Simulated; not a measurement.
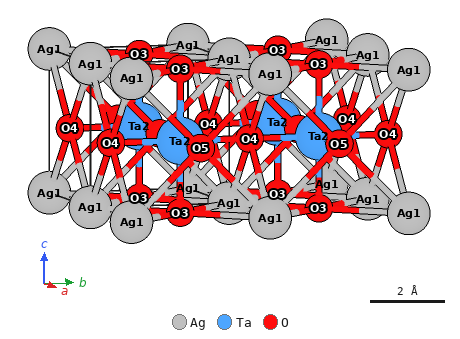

Reference structure: crystalline TaAgO$_{3}$ (built on the cubic perovskite type) at its r2SCAN-relaxed geometry. The picture is a ball-and-stick view of the cell of the calculation, repeated 2 × 2 × 1 with one cell outlined, seen slightly off an axis.

Level of theory: DFT, r2SCAN, plane waves, PAW. (plane-wave cutoff 500 eV; k-point mesh 6 × 6 × 6; occupations fixed; no spin polarisation)

Now this is done to it. The cell is strained by +0.5 % along [1 1 0], −0.5 % along [1 −1 0], none along the third axis (volume 0.0 %). The atoms were relaxed with r2SCAN under that strain, and this is a single point on that geometry.

**What does the calculation give for the changed structure?**

The energy changes by less than 1 meV per atom. Pressure: 0.0 GPa before, 0.0 GPa after. The principal stresses (compression positive) are 0.7 GPa along [1 −1 0], −0.7 GPa along [1 1 0], none along the third axis. All forces vanish by symmetry. The band gap: 2.38 eV before, 2.37 eV after. Near-neighbour distances before and after: Ag–O 2.799 → 2.785 to 2.813 Å. The space group (tolerance 0.01 Å) goes from Pm-3m (No. 221) to Cmmm (No. 65).

Timing: of two timed runs behind this (r2SCAN single point; inputs of 5 atoms), the shorter took 3.3 s of wall time and the longer 7.1 s, on 2 threads (processor not recorded). Launch command: `dft run input.yaml --threads 2 --pin off --max-ram 2211MiB --backend cpu --events-out ev --progress --plain --runs-dir out`. The program was a development build.
